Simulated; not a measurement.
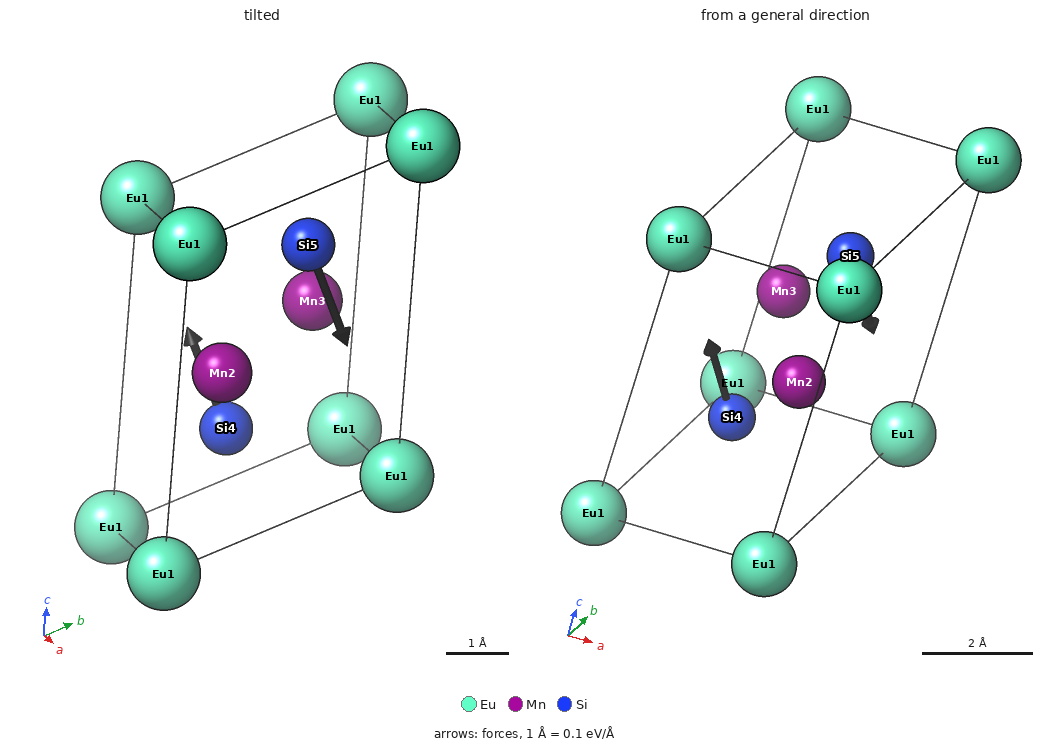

Crystal structure, spheres-only style, seen slightly off an axis and from a general direction. Atoms at the boundary of the simulation cell (the box) are drawn once for each face, edge or corner they touch. The arrows are the computed forces on the atoms.

System: EuMn₂Si₂. Theory: DFT, PAW plane waves, PBE. Numerical settings: a basis cut at 420 eV, a 6×6×6 grid in reciprocal space, Fermi-Dirac smearing of 0.1 eV, collinear spins.

Has this structure been optimised to equilibrium?

No. The atoms still feel forces of up to about 0.14 eV/Å, above a usual threshold of 0.01 to 0.03 eV/Å.

Which atom feels the largest force?

Si4 and Si5, about 0.14 eV/Å.

Note that this is a generated cell, made by putting these elements into a known structure type (the compound may or may not exist in this form), and that it hasn't been relaxed. It went into a calculation with the program.

Cost: the run behind this (5 atoms in its input) took 1.9 min of wall time on one thread (processor not recorded). The program was a development build.
